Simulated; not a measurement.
System: MnAl, space group Pm-3m (No. 221) (one of a set of cubic test structures, which need not be the stable phase).

Method: equation of state of a cubic crystal from periodic Kohn-Sham density functional theory without spin, third-order Birch-Murnaghan fit to the free energies; pressure corrected for the finite basis (development build). Level: HSE06.

```tsv
setting	value
structure type	CsCl
atoms in cell	2
space group number	221
lattice centring	simple cubic
k mesh	4×4×4
occupation method	Fermi–Dirac
occupation width	0.1 eV
wave cutoff	700 eV
datasets	hard PAW
density tolerance	1e-10 eV
bands	17
density cutoff ratio	4
search for lower states	default
exchange singularity	regularized
```

Describe the result: the energy above the lowest point against volume. The volume takes the values 11.69, 12.07, 12.45, 12.83, 13.21 Å³/atom.

A third-order Birch–Murnaghan fit gives V0 = 11.72 Å³/atom, B0 = 200 GPa and B′ = 4.2. The energy above the lowest point rises from 0.0 meV/atom at volume 11.69 Å³/atom to 96.8 meV/atom at 13.21 Å³/atom.

```
volume (Å³/atom)  energy above the lowest point (meV/atom)
           11.69                                       0.0
           12.07                                       6.3
           12.45                                      25.8
           12.83                                      56.6
           13.21                                      96.8
```

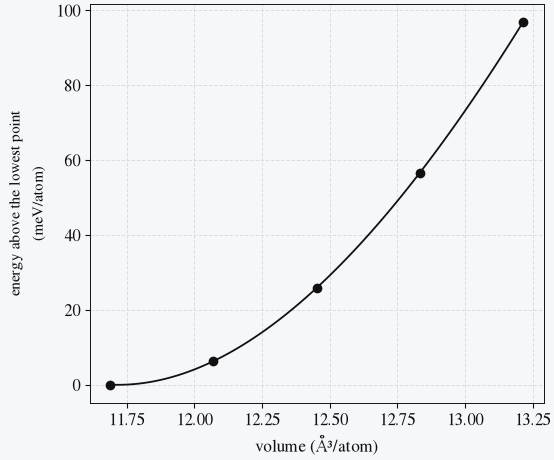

Keep in mind: coarse k-mesh, values are not converged in k; cubic model structure, not the ambient form; no spin polarisation, a magnetic state may lie lower; pseudopotentials made with PBE, not this functional.
